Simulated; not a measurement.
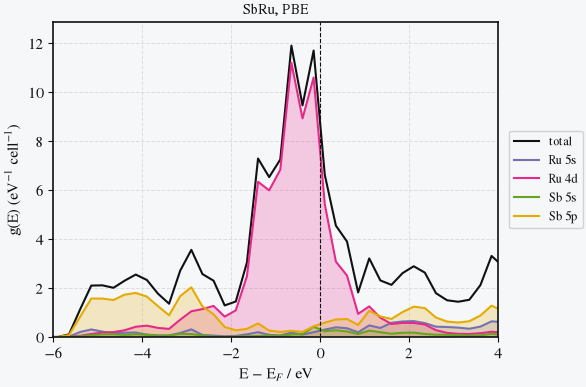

Write a caption that states what the plot shows.

Density of states of SbRu, space group Cmcm (No. 63), 4 atoms in the cell, a structure borrowed from another compound. Level of theory: DFT with PBE, PAW plane waves, no spin polarisation, 9×8×8 k mesh, 420 eV cutoff, Fermi-Dirac smearing of 0.15 eV. Energies are counted from the Fermi level. The partial curves are projected on Löwdin-orthogonalised atomic shells.

It is a metal. The density of states at the Fermi level isn't well fixed here: it changes fast, and within 0.3 eV it runs from 5 to 12 per eV and cell. By projected weight, the states within 0.3 eV of the Fermi level are Ru 4d (90 %). Over the range shown, the centre of the Ru 4d weight lies 0.6 eV below the Fermi level, and about 75 % of the shell is filled. The tallest peak in the window is at −0.7 eV; by projected weight it is Ru 4d almost alone.

The structure was built from a prototype or by substitution, so it need not be a known phase. The atoms aren't at rest in this cell (largest force 6.5 eV/Å), so the relaxed material can differ. The cell is at −7 GPa in this functional. The run has no spin polarisation, and a density of states this high at the Fermi level may favour a magnetic state.

Cost: the run behind this (4 atoms in its input) needed 82 s (wall time) on one thread (processor not recorded). The program was a development build.
